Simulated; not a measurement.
System: AlGaP₂ (ordered alloy on zincblende lattice), space group P-4m2 (No. 115), 4 atoms in the cell, relaxed with r2SCAN; a = 3.868 Å, c = 5.459 Å (tetragonal axes). Starting point: PBE, built-in PAW set, no spin polarisation, no spin-orbit coupling, 4×4×4 k mesh, 420 eV cutoff, fixed occupations. Many-body step: G0W0 with empty bands 243, screening cutoff 120 eV and frequency treatment contour deformation.

In PBE the smallest gap over these k points is 1.62 eV, with direct gaps of 1.68 eV at Γ, 2.61 eV at R and 3.96 eV at M.

What does G0W0 give?

Over the k points that were corrected, the smallest gap goes from 1.62 eV in PBE (Γ to M) to 2.19 eV in G0W0 (Γ to M), a change of +0.57 eV (+35 %). Counted from the valence top, the lowest empty level moves by +0.58 eV at Γ, +0.82 eV at R and +0.57 eV at M; over the 8 points that were corrected the shifts run from +0.57 to +0.82 eV: a spread of 0.25 eV on a mean of 0.70 eV, so one scissor shift doesn't describe this level. Only two empty levels a point were corrected, so a higher one could drop under them. The top filled level also moves against the valence top, by −0.11 eV at M. Down to 2.4 eV under the top, the filled levels drop by about 0.04 eV more for each eV of depth, so the valence band is stretched by about 4 %.

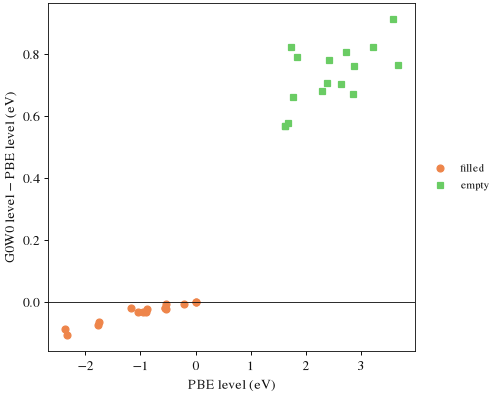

Change of each level from PBE to G0W0 against its PBE energy, both sets counted from their own valence top.

| k point | PBE direct gap (eV) | G0W0 direct gap (eV) |
| --- | --- | --- |
| Γ | 1.68 | 2.25 |
| R | 2.61 | 3.46 |
| M | 3.96 | 4.64 |

The filled d shell of Ga makes such GW gaps lie low. The k mesh is thin for GW. The cell was built by a generator and needn't be a form met in nature. Bands, cutoffs and mesh are finite, so these values aren't at the basis limit.

Run time: the run behind this (4 atoms in its input) needed 2.3 min of wall time on 2 threads (processor not recorded). Command: `dft run input.yaml --threads 2 --pin off --max-ram 2211MiB --backend cpu --events-out ev --progress --plain --runs-dir out`. The program was a development build.
